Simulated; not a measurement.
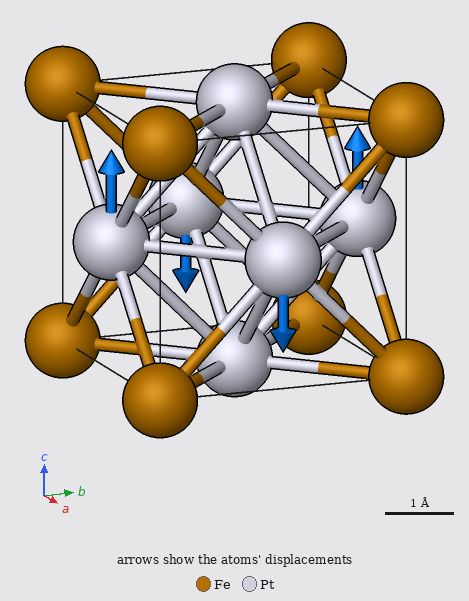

The lowest optical mode of solid FePt3 (a generated structure), space group Pm-3m (No. 221), at the zone centre. The blue arrows are the displacements of the atoms (eigenvector over the root of the mass), of arbitrary overall length and sign. The picture is a ball-and-stick view of the cell of the calculation, seen slightly off an axis.

These are results of an electronic-structure code, DFT PBE, scalar-relativistic, plane waves, PAW, not measurements.

Input
```yaml
crystal:
  lattice:
    - [3.9117080459, 0.0, 0.0]
    - [0.0, 3.9117080459, 0.0]
    - [0.0, 0.0, 3.9117080459]
  atoms:
    - { symbol: Fe, position: [0.0, 0.0, 0.0], spin: 3.63 }
    - { symbol: Pt, position: [0.5, 0.0, 0.5], spin: 0.4 }
    - { symbol: Pt, position: [0.0, 0.5, 0.5], spin: 0.4 }
    - { symbol: Pt, position: [0.5, 0.5, 0.0], spin: 0.4 }
basis:
  ecutwfc: 420
kpoints:
  mp_grid: { grid: [12, 12, 12] }
hamiltonian:
  xc: pbe
scf:
  occupations: { method: gaussian, width: 0.2 }
output:
  eigenvalues: true
  populations: true
magnetization:
  spin_polarized: true
phonons:
  method: dfpt
  eigenvectors: true
  qmesh: [2, 2, 2]
  temperatures: { t_max: 1000, t_step: 100 }
  qpath:
    path:
      - [[0.0, 0.0, 0.0], [0.0, 0.5, 0.0], [0.5, 0.5, 0.0], [0.0, 0.0, 0.0], [0.5, 0.5, 0.5], [0.0, 0.5, 0.0]]
      - [[0.5, 0.5, 0.5], [0.5, 0.5, 0.0]]
    npoints: 8
```

Command:
```bash
dft run input.yaml --threads 4 --pin off --max-ram 8192MiB --backend cpu --events-out ev --progress --plain --runs-dir out
```

The frequencies depend somewhat on the k-mesh and the smearing.

Is this crystal at a minimum with respect to the drawn distortion?

Answer. Yes: this softest mode has a real frequency, and so have all others here. That speaks for this wave vector alone: the rest of the zone isn't judged here. This is the T₂u mode (triply degenerate; one member of the set is drawn) at 103 cm⁻¹, the lowest optical level, silent by symmetry (neither infrared- nor Raman-active). The Fe atoms stay at rest; atoms of one kind move against one another, with no net shift of their sublattice.

Time and hardware: the PBE phonon run behind this needed 6.9 min of wall time on 4 threads of AMD EPYC 9R45 (Zen 5), with a peak memory of 4.3 GiB. The host was shared, so the time is rough. The program was a development build.
